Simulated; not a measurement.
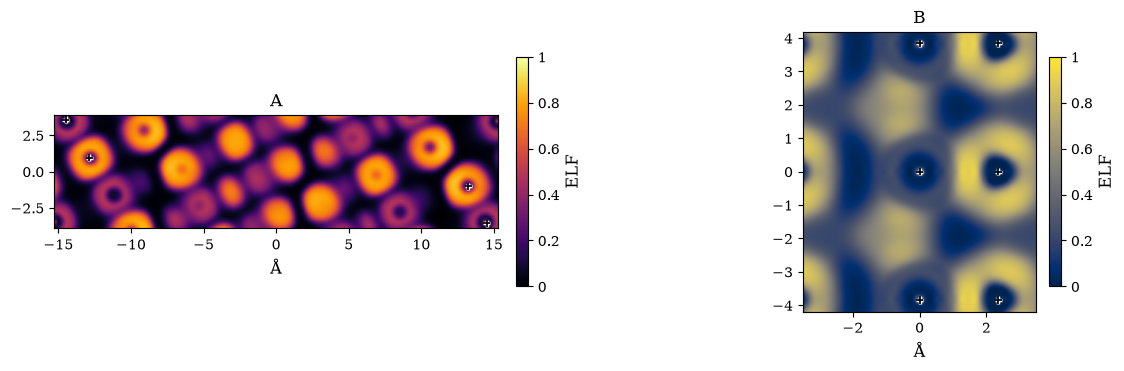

The electron localisation function of 2 systems, each on a plane through atoms (crosses mark nuclei in the plane).

The calculation used an electronic-structure code, DFT, r2SCAN with spin-orbit coupling, plane waves, PAW.

System 1: GaP, the (11̄0) plane of the conventional cell. Space group P6₃mc; started from the wurtzite prototype, which need not be the ambient phase; changed on purpose from its base cell (uniaxial z strain -1.0%).

```cif
data_structure
_symmetry_space_group_name_H-M 'P 1'
_symmetry_Int_Tables_number 1
_cell_length_a 3.8421
_cell_length_b 3.8421
_cell_length_c 6.2736
_cell_angle_alpha 90.000
_cell_angle_beta 90.000
_cell_angle_gamma 120.000
_cell_volume 80.20
loop_
_atom_site_label
_atom_site_type_symbol
_atom_site_fract_x
_atom_site_fract_y
_atom_site_fract_z
_atom_site_occupancy
Ga1 Ga 0.33333 0.66667 0.99996 1
Ga2 Ga 0.66667 0.33333 0.49996 1
P1 P 0.33333 0.66667 0.37504 1
P2 P 0.66667 0.33333 0.87504 1
```

System 2: Bi₂Se₃, the (111) plane of the conventional cell. Space group R-3m; started from the tetradymite prototype, which need not be the ambient phase; changed on purpose from its base cell (uniaxial z strain +1.0%).

```
CELL_PARAMETERS angstrom
4.14237 0.00000 0.00000
-2.07118 3.58740 0.00000
0.00000 0.00000 29.55558
ATOMIC_POSITIONS crystal
Bi 0.33333 0.66667 0.06558
Bi 0.00000 0.00000 0.39892
Bi 0.66667 0.33333 0.73225
Bi 0.33333 0.66667 0.26775
Bi 0.00000 0.00000 0.60108
Bi 0.66667 0.33333 0.93442
Se 0.00000 0.00000 0.21498
Se 0.66667 0.33333 0.54832
Se 0.33333 0.66667 0.88165
Se 0.66667 0.33333 0.11835
Se 0.33333 0.66667 0.45168
Se 0.00000 0.00000 0.78502
Se 0.00000 0.00000 0.00000
Se 0.66667 0.33333 0.33333
Se 0.33333 0.66667 0.66667
```

> Which map belongs to which system?

Panel A is system 2, Bi₂Se₃: the plane holds Bi and Se. Bi–Se (2.86 Å): the ELF is about 0.45 at the midpoint and 0.35 at its lowest between the atoms. Panel B is system 1, GaP: the plane holds Ga and P. Ga–P (2.35 Å): the ELF peaks at about 0.90 in the valence shell of P, 0.7 Å from its nucleus, and is about 0.80 at the midpoint.

Of two timed runs behind this (inputs of 4 to 5 atoms), the shorter needed 7.9 s of wall time and the longer 38 s, on one NVIDIA H100 GPU, with 2 threads of AMD EPYC 7R13 (Zen 3). The hosts were shared with other jobs. The program was a development build.
